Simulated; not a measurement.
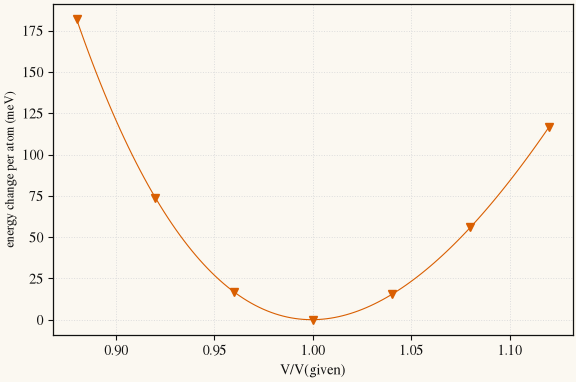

The figure shows the energy change per atom against V/V(given) for Ru, space group Fd-3m (No. 227).

The given structure:
```
CELL_PARAMETERS angstrom
0.00000 2.73916 2.73916
2.73916 0.00000 2.73916
2.73916 2.73916 0.00000
ATOMIC_POSITIONS crystal
Ru 0.12500 0.12500 0.12500
Ru 0.87500 0.87500 0.87500
```

Computed with an electronic-structure code: plane-wave DFT, scalar-relativistic PAW made under PBE with cores redone for the functional, no dispersion; the given relaxed cell is scaled uniformly, energy at zero smearing counts from the unscaled cell, pressure at the given Fermi-Dirac smearing is positive in compression. Level: revPBE, no spin polarisation.

- wave cutoff: 420 eV
- smearing width: 0.1 eV
- k mesh: 11×11×11

V(given) is 20.55 Å³/atom.

This calculation gives: equilibrium volume 20.54 Å³/atom and bulk modulus 156 GPa.

Now the level changes from revPBE to LDA, each curve being scaled from that level's own relaxed cell. How do these quantities change?

The equilibrium volume falls from 20.54 to 19.20 Å³/atom (−6.5 %) and the bulk modulus rises from 156 to 194 GPa (+24 %). As usual, the local density approximation binds more tightly than this gradient-corrected functional.

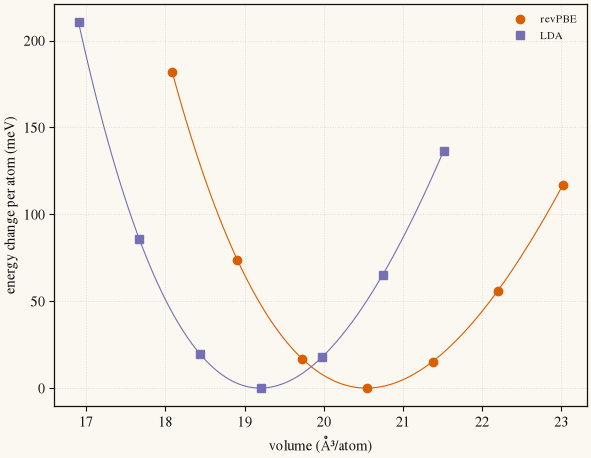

The two results together.

V0 and the bulk modulus come from third-order Birch–Murnaghan fits.

Run times: 14 timed runs behind this (inputs of 2 atoms) took 1.1 to 1.9 s of wall time each (median 1.4 s), on 2 threads of Arm Neoverse V1 (where recorded). Some hosts were shared with other jobs. The program was a development build.
